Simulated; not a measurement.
**GeSe$_{2}$: single-point calculation**

The run: single-point calculation of GeSe$_{2}$ (P-3m1, 3 atoms in the cell). Method and program: DFT, hse6, plane waves, PAW.

The structure was built on a prototype by a generator. The geometry comes from this level: r2scan-rvv10.

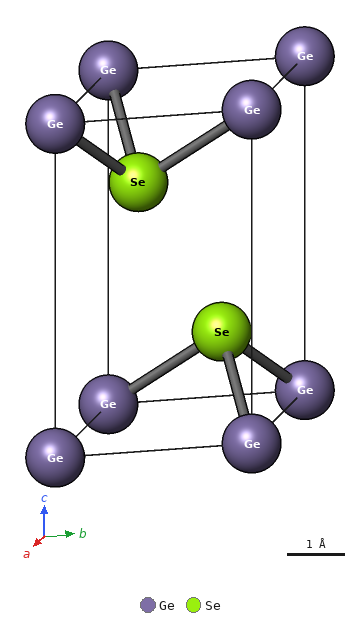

The structure (ball-and-stick view of the cell of the calculation, seen slightly off an axis).

### Input file
```yaml
crystal:
  lattice:
    - [3.5983186786, 0.0, 0.0]
    - [-1.7991593393, 3.1162353866, 0.0]
    - [0.0, 0.0, 6.1461566117]
  atoms:
    - { symbol: Ge, position: [0.0, 0.0, 0.0] }
    - { symbol: Se, position: [0.3333333333, 0.6666666667, 0.2423790611] }
    - { symbol: Se, position: [0.6666666667, 0.3333333333, 0.7576209389] }
kpoints:
  mp_grid: { grid: [6, 6, 4] }
hamiltonian:
  xc: hse6
scf:
  occupations: { method: fermi_dirac, width: 0.02 }
  n_extra_bands: 4
output:
  forces: true
  stress: true
  eigenvalues: true
```

Launch command:
```bash
dft run input.yaml --threads 4 --pin off --max-ram 3686MiB --backend cpu --events-out ev --progress --plain --runs-dir out
```

### Log
```
Error: YAML parse error: error: line 13 column 7: hamiltonian.xc: unknown variant `hse6`, expected one of `lda`, `lda-pw`, `pw92`, `pbe`, `pbesol`, `rpbe`, `revpbe`, `blyp`, `pbe0`, `revpbe0`, `b3lyp`, `b3lyp5`, `hse06`, `wpbeh`, `hiss`, `lc_wpbe`, `cam_b3lyp`, `hf`, `r2scan`, `r2scanh`, `r2scan0`, `r2scan50`
  --> <input>:13:7
   |
11 |   mp_grid: { grid: [6, 6, 4] }
12 | hamiltonian:
13 |   xc: hse6
   |       ^ hamiltonian.xc: unknown variant `hse6`, expected one of `lda`, `lda-pw`, `pw92`, `pbe`, `pbesol`, `rpbe`, `revpbe`, `blyp`, `pbe0`, `revpbe0`, `b3lyp`, `b3lyp5`, `hse06`, `wpbeh`, `hiss`, `lc_wpbe`, `cam_b3lyp`, `hf`, `r2scan`, `r2scanh`, `r2scan0`, `r2scan50`
14 | scf:
15 |   occupations: { method: fermi_dirac, width: 0.02 }
   |
```

### What the run reported

```tsv
quantity	value
outcome	refused by the program
space group (tolerance 0.01 Å)	P-3m1 (164)
hardware	4 CPU threads, shared host
```

### Diagnosis

Some settings of this run were drawn to be unusual or wrong. The program refused the input: “YAML parse error: error: line 13 column 7: hamiltonian.xc: unknown variant `hse6`, expected one of `lda`, `lda-pw`, `pw92`, `pbe`, `pbesol`, `rpbe`, `revpbe`, `blyp`, `pbe0`, `revpbe0`, `b3lyp`, `b3lyp5`, `hse06`, `wpbeh`, `hiss`, `lc_wpbe`, `cam_b3lyp`, `hf`, `r2scan`, `r2scanh`, `r2scan0`, `r2scan50` --> …”

Run time: the run behind this (3 atoms in its input) lasted 0.05 s of wall time on 4 threads (processor not recorded). The program was a development build.
